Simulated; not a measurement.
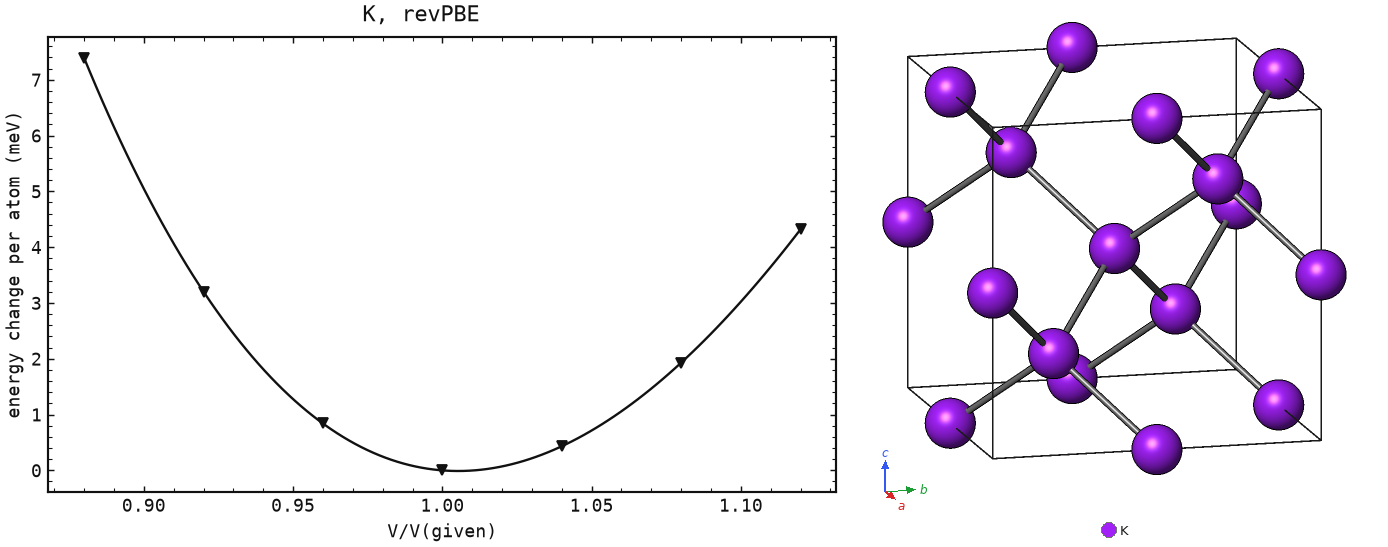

The plot gives the computed energy change per atom against V/V(given) for K, space group Fd-3m (No. 227). The conventional cell is drawn beside the plot.

The given structure:
```xyz
2
Lattice="0.0000 4.9622 4.9622 4.9622 0.0000 4.9622 4.9622 4.9622 0.0000" Properties=species:S:1:pos:R:3 pbc="T T T"
K     1.2405    1.2405    1.2405
K     8.6838    8.6838    8.6838
```

How it was computed, with an electronic-structure code: plane-wave DFT, scalar-relativistic PAW made under PBE with cores redone for the functional, no dispersion; the given relaxed cell is scaled uniformly, energy at zero smearing counts from the unscaled cell, pressure at the given Fermi-Dirac smearing is positive in compression. Level: revPBE, no spin polarisation.

```
       setting   value
   wave cutoff  420 eV
smearing width  0.1 eV
        k mesh   6×6×6
```

V(given) is 122.18 Å³/atom.

From this curve and the settings, what does the calculation give for the pressure at the same points?

The pressure falls from 0.17 GPa at V/V(given) 0.88 to −0.09 GPa at 1.12, and changes sign near 1.01.

```tsv
V/V(given)	pressure (GPa)
0.88	0.17
0.92	0.10
0.96	0.05
1.00	0.01
1.04	-0.03
1.08	-0.06
1.12	-0.09
```

Time and hardware: 7 timed runs behind this (revPBE equation of state; inputs of 2 atoms) took 1.1 to 1.5 s of wall time each (median 1.4 s), on 2 threads of Intel Xeon Platinum 8488C (Sapphire Rapids). The hosts were shared with other jobs. The program was a development build.
